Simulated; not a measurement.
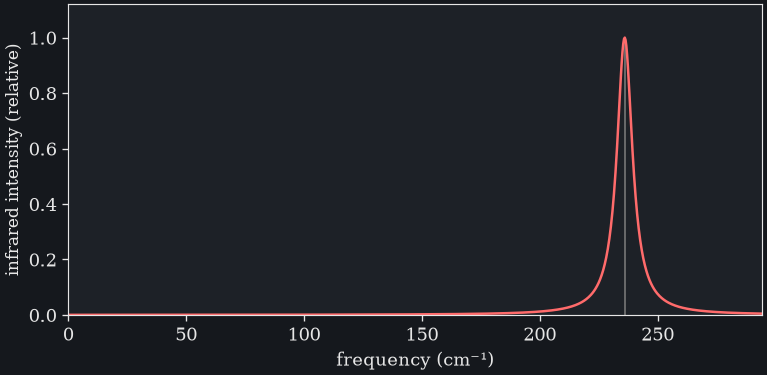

The picture above shows the infrared spectrum of the zone-centre phonons for HfO₂, space group Fm-3m (No. 225) (cell built by us, not taken from a database). Lines are broadened by Lorentzians of 8 cm⁻¹ full width; the spectrum is scaled to its strongest line. These are zero-field (TO) frequencies; inactive modes don't show.

Structure:
```yaml
crystal:
  lattice:
    - [0.00000, 2.52191, 2.52191]
    - [2.52191, 0.00000, 2.52191]
    - [2.52191, 2.52191, 0.00000]
  atoms:
    - { symbol: Hf, position: [0.00000, 0.00000, 0.00000] }
    - { symbol: O, position: [0.75000, 0.75000, 0.75000] }
    - { symbol: O, position: [0.25000, 0.25000, 0.25000] }
```

Method: perturbation theory at the zone centre of a relaxed insulator, optical modes (intensities summed over a level), dielectric tensors and Born charges, a negative frequency is imaginary, spin-unpolarised plane waves. Level: PBEsol.

periodic directions 3; potentials PAW; wave cutoff 420 eV; k mesh 6×6×6.

Q: Which are the strongest infrared lines?

A: The strongest infrared line is at 236.0 cm⁻¹, the only infrared-active level.

Time and hardware: the PBEsol phonon run behind this took 20 s (wall time) on 2 threads of AMD EPYC 7R13 (Zen 3), with a peak memory of 0.63 GiB. Launch command: `dft run input.yaml --threads 2 --pin off --max-ram 29491MiB --backend cpu --events-out ev --progress --plain --runs-dir out`. The host was shared, and the program was a development build.
